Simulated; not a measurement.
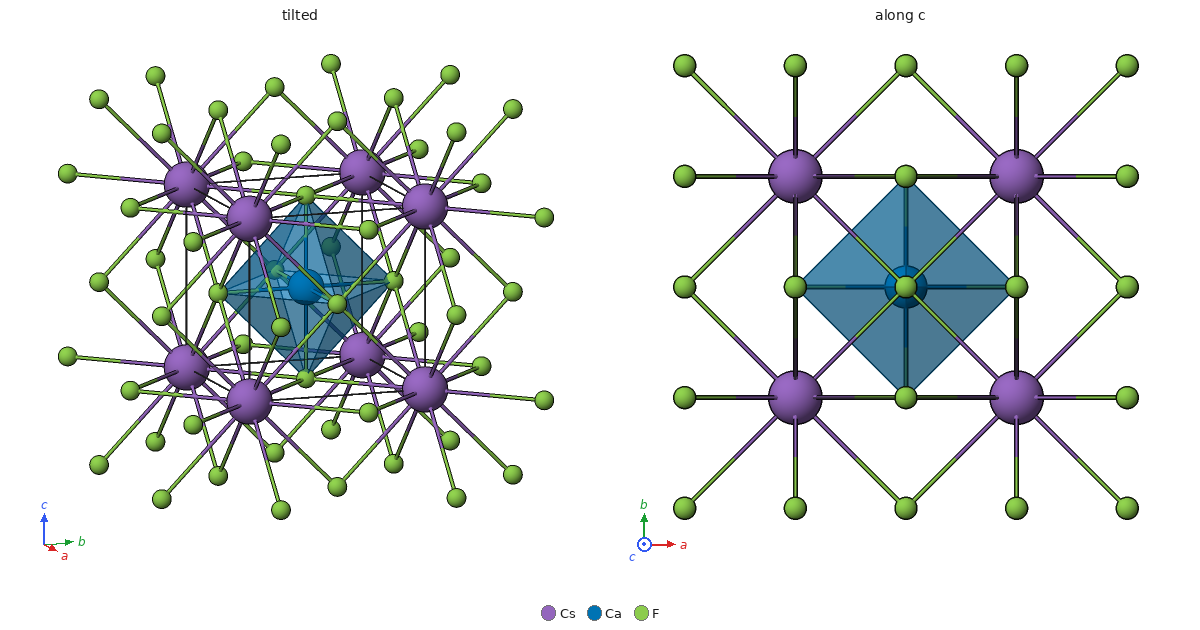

Drawn in the polyhedral manner and seen slightly off an axis and along the c axis. Thin lines show the conventional unit cell, with boundary atoms drawn in all their periodic places. Some neighbours outside the box are added.

CsCaF₃, cubic perovskite, space group Pm-3m (No. 221), a = 4.471 Å, b = 4.471 Å, c = 4.471 Å, α = 90.00°, β = 90.00°, γ = 90.00°. The model was built from a structure type filled with these elements by a generator (whether the compound takes this form wasn't checked). The cell was then strained or its atoms displaced on purpose. It went into a calculation with the program.

This one geometry was computed with an electronic-structure code (DFT, plane waves, PAW) at three levels of theory: PBE, HSE06 and r2SCAN. It was relaxed with r2SCAN and then strained.

Which level gives the highest pressure at this volume, and what does that say about its equilibrium volume?

Highest: PBE (4.0 GPa), which points to the largest equilibrium volume. Lowest, with the smallest volume: r2SCAN (1.8 GPa). Levels within 0.5 GPa of each other can't be told apart.

How does the band gap change with the level of theory?

PBE: a gap of 7.40 eV, indirect, though the smallest direct gap is only 4 meV larger; r2SCAN: a gap of 8.27 eV, direct; HSE06: a gap of 9.43 eV, direct.

Collect the results in a table.

| level | cutoff (eV) | k-mesh of the run's cell | gap (eV) | pressure (GPa) |
| --- | --- | --- | --- | --- |
| PBE | 420 | 6×6×6 | 7.40 | 4.0 |
| HSE06 | 420 | 4×4×4 | 9.43 | 2.8 |
| r2SCAN | 500 | 6×6×6 | 8.27 | 1.8 |

Gaps are taken on the k-mesh, the band path or extra points of each run.

Wall times with 5 atoms in the input: PBE single point, 1 s; r2SCAN single point, 2.6 s; HSE06 single point, 24 s. They ran on 4 threads of Arm Neoverse V2. Launch command: `dft run input.yaml --threads 4 --pin off --max-ram 4608MiB --backend cpu --events-out ev --progress --plain --runs-dir out`. The times give a sense of scale, and aren't a controlled comparison. The hosts were shared, and the program was a development build.
